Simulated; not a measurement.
## Mo: a changed input and its effect

System: Mo (P6₃/mmc, 2 atoms in the cell).
Method of run A: DFT, PBE, PAW with the program's default frozen-core files, scalar-relativistic, no spin polarisation.

Text and figures count atoms from 1; the logs count them from 0 in places.

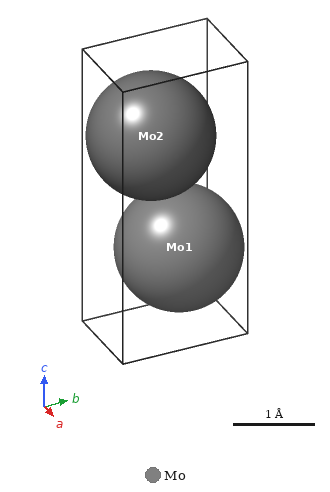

Figure 1. The input geometry (spheres-only view of the cell of the calculation, seen slightly off an axis; atoms are numbered from 1 in the order of the input).

### Input file, run A
```yaml
crystal:
  lattice:
    - [2.13942034, 0.0, 0.0]
    - [-1.06971017, 1.8527923638, 0.0]
    - [0.0, 0.0, 3.4959112915]
  atoms:
    - { symbol: Mo, position: [0.3333333333, 0.6666666667, 0.25] }
    - { symbol: Mo, position: [0.6666666667, 0.3333333333, 0.75] }
kpoints:
  mp_grid: { grid: [15, 15, 8] }
  band_path:
    path:
      - [0.0, 0.0, 0.0]
      - [0.5, 0.0, 0.0]
      - [0.3333333333, 0.3333333333, 0.0]
      - [0.0, 0.0, 0.0]
      - [0.0, 0.0, 0.5]
      - [0.5, 0.0, 0.5]
      - [0.3333333333, 0.3333333333, 0.5]
      - [0.0, 0.0, 0.5]
      - [0.5, 0.0, 0.5]
    npoints: 8
scf:
  occupations: { method: fermi_dirac, width: 0.08 }
hamiltonian:
  xc: pbe
  pseudopotentials: { kind: paw }
output:
  forces: true
  stress: true
  eigenvalues: true
  populations: true
  dos: { projected: true, de: 0.2, e_range: [-14, 8] }
  write_density: true
  write_potential: true
  elf: true
  volumetric_format: npy
```

Command:
```bash
dft run input.yaml --threads 1 --pin off --max-ram 2048MiB --backend cpu --events-out ev --progress --plain --runs-dir out
```

Hardware: 1 thread of Intel Xeon (Sapphire Rapids), 64 GiB of memory available, shared host.

### Output, shortened to warnings, some set-up lines, iterations and results (run A)
```
Basis set: ecut = 420 eV, 287 PW (Γ), exchange–correlation on 30×30×48 points (8 copies of the dense FFT grid, shifted against one another)
Symmetry: 24 space group operations
k-points: 135 of 1800
Initial density: superposition of atomic densities (neutral atoms: chi_scale 0, normalization atom), corrected by the library's trained network
[...]
SCF iter   1: F=—  HF=-9888.712303 eV  |F-HF|=—  |Δ(HF+E_count)|=         —  Δρ=4.52e-1  dr2=1.51e1  ethr=1.77e-3  ⟨swp⟩=5.9  Hψ=12850  notcnv=0
SCF iter   2: F=—  HF=-9884.603312 eV  |F-HF|=—  |Δ(HF+E_count)|=    4.11e0  Δρ=2.66e-1  dr2=5.09e0  ethr=1.77e-3  ⟨swp⟩=3.0  Hψ=6360  notcnv=0  defer=4
SCF iter   3: F=—  HF=-9882.714555 eV  |F-HF|=—  |Δ(HF+E_count)|=    1.89e0  Δρ=1.17e-2  dr2=5.97e-3  ethr=1.77e-3  ⟨swp⟩=3.2  Hψ=6133  notcnv=0  defer=4
SCF iter   4: F=—  HF=-9882.724557 eV  |F-HF|=—  |Δ(HF+E_count)|=   1.00e-2  Δρ=2.15e-3  dr2=3.46e-4  ethr=2.13e-5  ⟨swp⟩=2.1  Hψ=5269  notcnv=0  defer=4
SCF iter   5: F=—  HF=-9882.724462 eV  |F-HF|=—  |Δ(HF+E_count)|=   9.45e-5  Δρ=1.83e-4  dr2=1.89e-6  ethr=1.24e-6  ⟨swp⟩=2.0  Hψ=4070  notcnv=0  defer=4
SCF iter   6: F=—  HF=-9882.724479 eV  |F-HF|=—  |Δ(HF+E_count)|=   1.72e-5  Δρ=3.13e-5  dr2=5.08e-8  ethr=3.57e-10  ⟨swp⟩=11.2  Hψ=20239  notcnv=0
SCF iter   7: F=-9882.724479 eV  HF=-9882.724479 eV  |F-HF|=5.46e-11  |Δ(HF+E_count)|=   1.47e-8  Δρ=4.13e-6  dr2=6.41e-10  ethr=1.82e-10  ⟨swp⟩=5.6  Hψ=14932  notcnv=0
SCF 1 converged in 7 iterations: F = -9882.724479 eV  dr2 = 6.41e-10
NSCF: frozen V_eff on 65 k-points
SCF converged after 7 iterations
Free energy (F): -9882.724479 eV
Harris-Foulkes:  -9882.724479 eV  (|F-HF|=5.46e-11)
Internal energy: -9882.701974 eV  (E = F + TS)
E sigma→0 (E₀):  -9882.713226 eV
Entropy (-TS):   -0.022506 eV (-11.253 meV/atom)
Fermi energy:    49.904276 eV
--- Per-component energies (eV) ---
  E_band       = 629.456691
  E_kinetic    = 1014.346200
  E_local      = -360.090501  (includes V_loc(G=0)·N_el)
  E_nonlocal   = 330.297348
  E_hartree    = 232.579463
  E_xc         = -397.230682
  E_vxc        = -499.110611  (∫ρ·V_xc dr)
  E_paw        = -6426.850828  (= ΣΔE_a)
  E_vpaw       = -321.144672  (= ΣTr[D̂ρ^β])
  E_aug_tail   = 0.000109  (compensation charges beyond the density's cutoff)
  E_ewald      = -4275.753083
  E_smearing   = -0.022506  (= −TS)
  E_closure    = 0.000000  (closes the sum)
  Σ components = -9882.724479   (vs F -9882.724479, Δ=0.00e0)
--- Forces (eV/Å), atoms counted from 1 ---
  atom   1  Mo    -0.00000000    -0.00000000     0.00000000
  atom   2  Mo     0.00000000     0.00000000     0.00000000
  max |Σ_I F_I| component: 1.85e-17 eV/Å
--- Stress (GPa, compression-positive) ---
      994.790079       0.000000       0.000000
        0.000000     994.790079       0.000000
        0.000000       0.000000     994.829621
  P = ⅓ Tr σ = 994.8033 GPa (9948.033 kbar)
--- Löwdin populations: 2 sites ---
  site symbol       q [e]
     0     Mo     13.9260
     1     Mo     13.9260
  spilling = 0.005286 (of n_electrons = 28.000000)
```

The input of run B differs as follows (lines with − go, lines with + come):
```diff
-  pseudopotentials: { kind: paw }
+  pseudopotentials: { kind: all_electron, lapw: { basis_error: 0.001 } }
-  write_density: true
-  write_potential: true
-  elf: true
-  volumetric_format: npy
```

How does run B compare with run A?

The total energies belong to different models, so their difference says nothing on which is more stable or more accurate. The pressure goes from 994.80 to 997.59 GPa. The SCF takes 5 iterations against 7. The plane waves at Γ go from 287 to 263. On the same kind of shared host run B took about 9.9 times as long. The two runs start from different initial densities, which also moves the count.

### Output, shortened to warnings, some set-up lines, iterations and results (run B)
```
Basis set: ecut = 408.6102886012684 eV, 263 PW (Γ), exchange–correlation at level 2
Symmetry: 24 space group operations
k-points: 135 of 1800
Initial density: superposition of atomic densities (chi_scale 0.1, normalization cell)
[...]
SCF iter   1: F=—  HF=-220326.387073 eV  |F-HF|=—  |Δ(HF+E_count)|=         —  Δρ=1.87e-2  dr2=1.61e-2  ethr=2.48e-5  ⟨swp⟩=3.6  Hψ=37336  notcnv=0
SCF iter   2: F=—  HF=-220326.339131 eV  |F-HF|=—  |Δ(HF+E_count)|=   4.79e-2  Δρ=1.03e-2  dr2=6.39e-3  ethr=2.48e-5  ⟨swp⟩=2.0  Hψ=15622  notcnv=0
SCF iter   3: F=—  HF=-220326.334762 eV  |F-HF|=—  |Δ(HF+E_count)|=   4.37e-3  Δρ=2.77e-3  dr2=3.87e-4  ethr=6.04e-7  ⟨swp⟩=2.0  Hψ=26365  notcnv=0
SCF iter   4: F=—  HF=-220326.334827 eV  |F-HF|=—  |Δ(HF+E_count)|=   6.55e-5  Δρ=4.81e-4  dr2=9.42e-6  ethr=6.04e-7  ⟨swp⟩=2.0  Hψ=15609  notcnv=0
SCF iter   5: F=-220326.334836 eV  HF=-220326.334836 eV  |F-HF|=2.11e-8  |Δ(HF+E_count)|=   8.58e-6  Δρ=2.98e-5  dr2=3.37e-8  ethr=1.47e-8  ⟨swp⟩=2.0  Hψ=15609  notcnv=0
SCF 1 converged in 5 iterations: F = -220326.334836 eV  dr2 = 3.37e-8
NSCF: frozen V_eff on 65 k-points
SCF converged after 5 iterations
Free energy (F): -220326.334836 eV
Harris-Foulkes:  -220326.334836 eV  (|F-HF|=2.11e-8)
Internal energy: -220326.312392 eV  (E = F + TS)
E sigma→0 (E₀):  -220326.323614 eV
Entropy (-TS):   -0.022444 eV (-11.222 meV/atom)
Fermi energy:    55.239377 eV
--- Per-component energies (eV) ---
  E_band       = -7931.433694
  E_kinetic    = 228580.504963
  E_xc         = -6790.090453
  E_electrostatic = -442116.726902  (all electrons and nuclei)
  E_smearing   = -0.022444  (= −TS)
  E_closure    = 0.000000  (closes the sum)
  E_atoms      = -220333.846449  (free atoms, spherical and without spin; not in F)
  Σ components = -220326.334836   (vs F -220326.334836, Δ=0.00e0)
  Basis errors (estimates in eV, not in F): energy 2.1e-4 per atom: plane waves 2.0e-4 (1.5e-4 summed), levels above the bands 4.4e-66, relativity 6.2e-8, radial functions 1.1e-5, core shells 2.3e-12; eigenvalues (radial functions only) 9.1e-6; not estimated: angular momenta, meshes, grids; target …
--- Forces (eV/Å), atoms counted from 1 ---
  atom   1  Mo    -0.00000000    -0.00000000     0.00000000
  atom   2  Mo     0.00000000     0.00000000     0.00000000
  max |Σ_I F_I| component: 0.00e0 eV/Å
--- Stress (GPa, compression-positive) ---
      997.797265       0.000000       0.000000
        0.000000     997.797265       0.000000
        0.000000       0.000000     997.186535
  P = ⅓ Tr σ = 997.5937 GPa (9975.937 kbar)
--- Löwdin populations: 2 sites ---
  site symbol       q [e]
     0     Mo     41.9289
     1     Mo     41.9289
  spilling = 0.001694 (of n_electrons = 84.000000)
```

### The two runs side by side

```csv
quantity,run A,run B
outcome,converged,converged
free energy per atom (eV),−4941.3622,−110163.1674
"energy per atom, smearing taken to zero (eV)",−4941.3566,−110163.1618
pressure (GPa),994.80,997.59
largest force (eV/Å),0.000,0.000
SCF iterations,7,5
irreducible k-points,135,135
plane waves at Γ,287,263
wall time (shared host),2.9 s,29 s
```

For run A: The cell is under a pressure of 995 GPa at this level, so it is not at its volume of zero pressure. For run B: The cell is under a pressure of 998 GPa at this level, so it is not at its volume of zero pressure.
